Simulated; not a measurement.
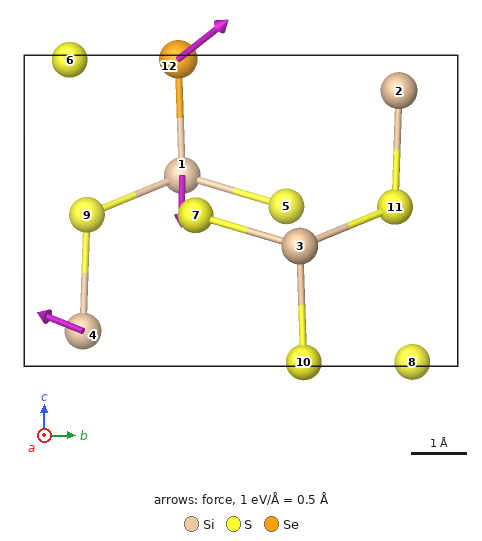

Starting geometry of crystalline Si4SeS7 (a generated structure, set up in P1) with the computed forces as purple arrows. Style: ball-and-stick. Shown: the cell of the calculation, along the a axis.

Method: DFT, PBE, plane-wave PAW, default files, scalar-relativistic.

The input:
```yaml
crystal:
  lattice:
    - [6.4239786121, 0.0, 0.0]
    - [0.0, 7.94685621, 0.0]
    - [-1.4298059042, 0.0, 5.7030704257]
  atoms:
    - { symbol: Si, position: [0.1178660765, 0.3645091119, 0.6135592889] }
    - { symbol: Si, position: [0.8821339235, 0.8645091119, 0.8864407111] }
    - { symbol: Si, position: [0.8821339235, 0.6354908881, 0.3864407111] }
    - { symbol: Si, position: [0.1178660765, 0.1354908881, 0.1135592889] }
    - { symbol: S, position: [0.2224968161, 0.6047911047, 0.514294805] }
    - { symbol: S, position: [0.7775031839, 0.1047911047, 0.985705195] }
    - { symbol: S, position: [0.7775031839, 0.3952088953, 0.485705195] }
    - { symbol: S, position: [0.2224968161, 0.8952088953, 0.014294805] }
    - { symbol: S, position: [0.2458593321, 0.1446697029, 0.4872125] }
    - { symbol: S, position: [0.7541406679, 0.6446697029, 0.0127875] }
    - { symbol: S, position: [0.7541406679, 0.8553302971, 0.5127875] }
    - { symbol: Se, position: [0.2458593321, 0.3553302971, 0.9872125] }
kpoints:
  mp_grid: { grid: [5, 4, 5] }
scf:
  occupations: { method: fermi_dirac, width: 0.02 }
hamiltonian:
  xc: pbe
  pseudopotentials: { kind: paw }
output:
  forces: true
  stress: true
  populations: true
  efg: { quadrupole_moments_barn: { S: -0.0694 }, contact_densities: true }
relax:
  f_tol: 0.02
  max_steps: 60
```

Launched with:
```bash
dft run input.yaml --threads 1 --pin off --max-ram 3072MiB --backend cpu --events-out ev --progress --plain --runs-dir out
```

Is this structure relaxed? If not, where do the atoms go?

Answer. It isn't relaxed: the largest force vector, on Se12, is 2.72 eV/Å. The final displacements follow the starting forces only in part (cosine between the two patterns 0.73). Over 3 geometry steps the energy falls by 22.5 meV per atom. The largest force component goes from 1.9 to 0.017 eV/Å. The largest move is that of Se12, 0.15 Å along [3 2 3]. By element the largest moves are Se 0.15 Å, Si 0.06 Å, S 0.06 Å. The cell doesn't change. Some distances before and after: Si4–Se12 2.139 → 2.274 Å, Si1–Se12 2.152 → 2.279 Å, Si1–S5 2.152 → 2.156 Å. Among the angles between lasting bonds that change: Si1–Se12–Si4 107.4° → 102.7°, S5–Si1–S9 117.3° → 119.9°, S9–Si4–Se12 104.1° → 101.6°. The space group stays P1 (No. 1). The run took about 2.5 core-minutes on a shared host.
